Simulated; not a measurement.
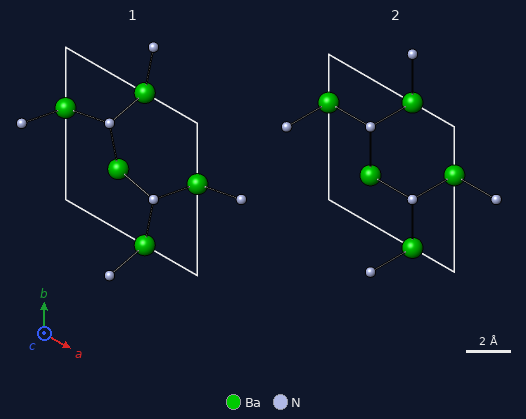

Two geometries of crystalline Ba₃N₂ (a generated structure, set up in P-62m) (coarse preliminary run), drawn at one scale. One is the start of a relaxation, the other its converged end. A polyhedral model of the cell of the calculation, seen along the c axis.

All numbers below come from DFT PBE, scalar-relativistic, plane waves, PAW. Settings: plane-wave cutoff 420 eV; k-point mesh 3 × 3 × 4; occupations gaussian; smearing width 0.1 eV; collinear spin; cell and atoms relaxed; force threshold 0.04 eV/Å; at most 70 steps.

Which geometry has the lower energy?

Answer. Structure 1 is the relaxed one. The largest moves relative to the cell, 0.46 Å, are those of Ba atoms. N stays in place. Cell: a = b 6.651 → 6.972 Å (+4.8 %), c 3.763 → 3.578 Å (−4.9 %). Volume +4.5 %. Near-neighbour distances that change, for instance: Ba–Ba 3.763 → 3.578 Å, Ba–N 2.908 → 2.782 Å. Bond angles that change, for instance: N–Ba–N 135.2° → 150.8°, N–Ba–N 82.6° → 92.7°. The space group stays P-62m (No. 189). After 4 accepted moves (6 points after the start) the energy has fallen by 182 meV per atom. The largest force component goes from 1.4 to 0.012 eV/Å. Pressure: −4.10 GPa at the start and 0.20 GPa at the end. The line search rejected the trial step at point 4 of the run, counted from 0. At 1 point the geometry stayed and the basis and grid were re-selected for the new cell (energy shift of 2.3 meV per atom at most each time). The program noted that the starting moments weren't kept. Cost: 100 s on 1 thread of Arm Neoverse V1, on a shared host, peak memory 0.38 GiB.

Limits of the set-up: the k-point mesh is coarse for a cell with partly filled bands.
